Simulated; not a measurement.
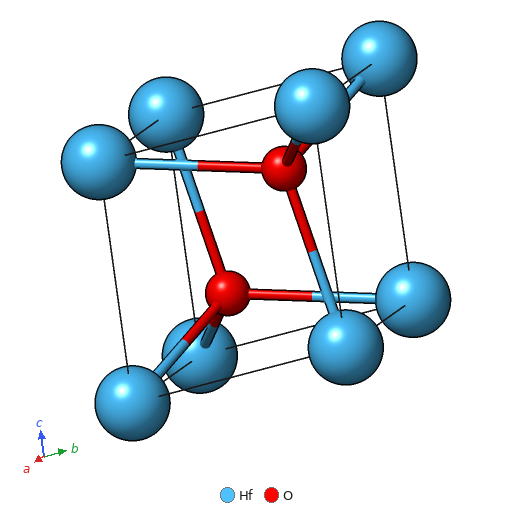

System: HfO₂, space group Fm-3m (No. 225) (cell built by us, not taken from a database). The picture shows the cell.

The given structure:
```
CELL_PARAMETERS angstrom
0.00000 2.52191 2.52191
2.52191 0.00000 2.52191
2.52191 2.52191 0.00000
ATOMIC_POSITIONS crystal
Hf 0.00000 0.00000 0.00000
O 0.25000 0.25000 0.25000
O 0.75000 0.75000 0.75000
```

Computed with an electronic-structure code: Born effective charges by linear response at the zone centre, in units of the proton charge, Cartesian axes of the given cell; DFT, PBEsol, plane waves, PAW. Level: PBEsol, no spin polarisation.

```csv
setting,value
periodic directions,3
potentials,PAW
wave cutoff,420 eV
k mesh,8×8×8
```

Predict the mean Born effective charge of each atom. The cases: Hf; O 1; O 2.

The largest in size is that of Hf, 5.56 e, and the charges add up to 0.00 e. The charges are isotropic.

| atom | mean Born effective charge (e) |
| --- | --- |
| Hf | 5.562 |
| O 1 | −2.781 |
| O 2 | −2.781 |

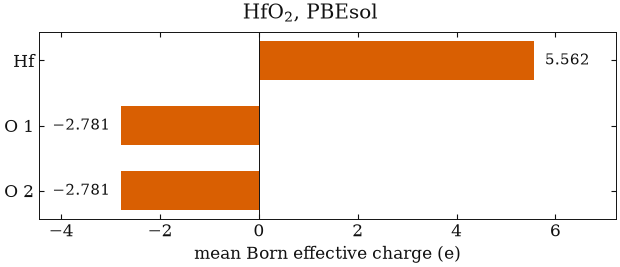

Cost: the PBEsol phonon run behind this needed 11 s (wall time) on 4 threads of Arm Neoverse V1, with a peak memory of 0.59 GiB. The command was `dft run input.yaml --threads 4 --pin off --max-ram 7372MiB --backend cpu --events-out ev --progress --plain --runs-dir out`. The host was shared with other jobs. The program was a development build.
